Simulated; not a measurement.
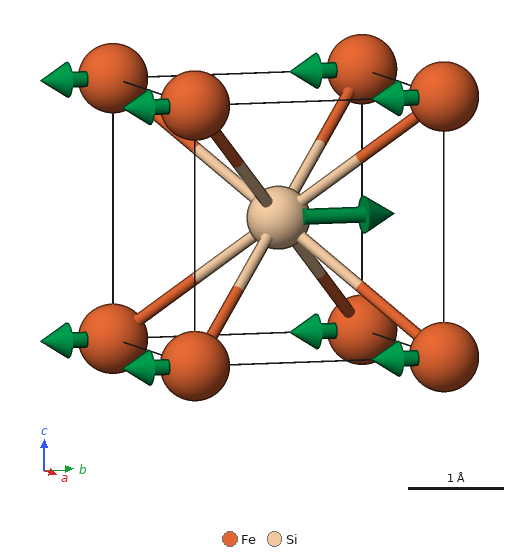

One vibrational mode of a crystal of FeSi (a generated structure) at the zone centre. Displacements are drawn as green arrows; their common scale and sign are arbitrary. A ball-and-stick model of the cell of the calculation, seen from a free direction.

These are results of DFT PBE, scalar-relativistic, plane waves, PAW, not measurements. (plane-wave cutoff 420 eV; k-point mesh 20 × 20 × 20; occupations fermi dirac; smearing width 0.15 eV; no spin polarisation)

The frequencies depend somewhat on the k-mesh and the smearing.

Give the symmetry, activity and frequency of this mode.

Answer. This is the T₁u mode (triply degenerate; one member of the set is drawn) at 38.1 meV, the only optical level, infrared-active by symmetry. The Si sublattice moves against the Fe sublattice, along b; the kinetic energy is shared as Si 67 %, Fe 33 %. In this calculation the crystal has no gap, so free carriers would screen its infrared response.

Limits of the set-up: an element that often carries a moment was run without spin polarisation.

The PBE phonon run behind this took 54 s of wall time on one thread of Arm Neoverse V1, with a peak memory of 0.96 GiB. Command: `dft run input.yaml --threads 1 --pin off --max-ram 2560MiB --backend cpu --events-out ev --progress --plain --runs-dir out`. The host was shared, and the program was a development build.
